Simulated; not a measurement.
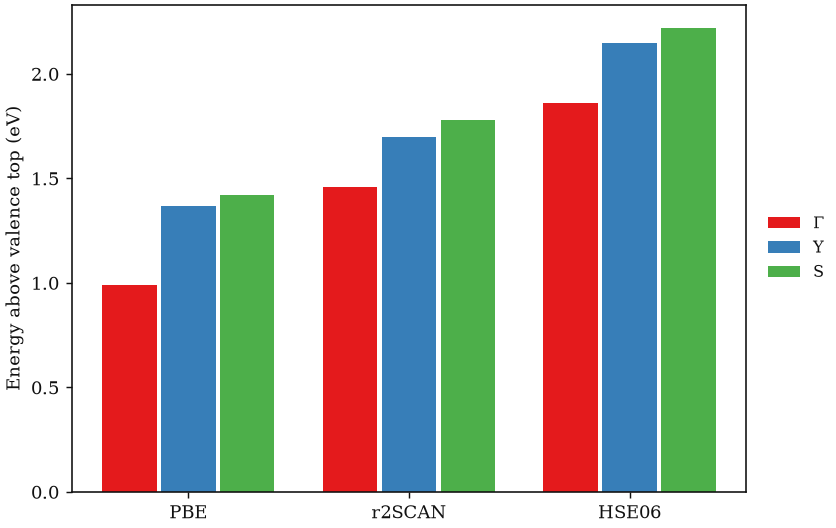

Lowest conduction level at each named k point, counted from the valence-band top at Γ, by several methods on one cell of InGaP2 (ordered alloy on zincblende lattice), space group Pmn2_1 (No. 31), 8 atoms in the cell, relaxed with r2SCAN; a = 4.00 Å, b = 8.05 Å, c = 5.67 Å, α = 90.00°, β = 90.00°, γ = 90.00°. All runs are without spin-orbit coupling and carry no moments. In reduced coordinates of the cell that was run, Y is (0, 0, −0.5) and S is (−0.5, 0, −0.5).

| method | program | Γ (eV) | Y (eV) | S (eV) |
| --- | --- | --- | --- | --- |
| PBE | unnamed code | 0.99 | 1.37 | 1.42 |
| r2SCAN | unnamed code | 1.46 | 1.70 | 1.78 |
| HSE06 | unnamed code | 1.86 | 2.15 | 2.22 |

Question: One method is left out: PBE0. Predict its row. It was run as: PBE0, built-in PAW set, 4×2×4 k mesh, 420 eV cutoff, fixed occupations.

Answer: PBE0 keeps the long-range exact exchange that HSE06 screens off, so it lies above HSE06, here by 0.64 eV at Γ. PBE0 gives 2.50 eV at Γ, 2.82 eV at Y and 2.88 eV at S, which is +1.51 eV from PBE at Γ.

Question: Does PBE0 shift these levels rigidly from PBE?

Answer: The shifts are +1.51 eV at Γ, +1.45 eV at Y and +1.46 eV at S, and at points that aren't plotted +1.40 eV (Z), +1.48 eV (T), +1.28 eV (X), +1.41 eV (U) and +1.55 eV (R): over the named points that both runs hold, a spread of 0.27 eV on a mean of 1.44 eV, so one shift describes them only roughly.

Question: How do the methods rank at Γ?

Answer: From low to high: PBE 0.99, r2SCAN 1.46, HSE06 1.86, PBE0 2.50 eV.

Settings. PBE: built-in PAW set, 6×4×4 k mesh, 420 eV cutoff, Fermi-Dirac smearing of 0.02 eV. r2SCAN: built-in PAW set, 6×4×4 k mesh, 500 eV cutoff, fixed occupations. HSE06: built-in PAW set, 4×2×4 k mesh, 420 eV cutoff, fixed occupations.

Spin-orbit coupling is left out, which matters for In. The cell was built by a generator and needn't be a form met in nature. r2SCAN, HSE06 and PBE0: the PAW data sets were made with another functional. LDA, GGA and most meta-GGA functionals understate gaps. HSE06 and PBE0: the k mesh is thin for exact exchange. In reduced coordinates of the cell that was run, Z is (0, −0.5, 0), T is (0, −0.5, −0.5), X is (−0.5, 0, 0), U is (−0.5, −0.5, 0) and R is (−0.5, −0.5, −0.5).

Wall times with 8 atoms in the input: r2SCAN single point, 19 s; PBE band structure, 24 s; PBE0 single point, 2.7 min; HSE06 single point, 2.7 min. They ran on 4 threads of Arm Neoverse V1. Launch command: `dft run input.yaml --threads 4 --pin off --max-ram 6451MiB --backend cpu --events-out ev --progress --plain --runs-dir out`. Each time covers all that its run computed. The hosts were shared, and the program was a development build.
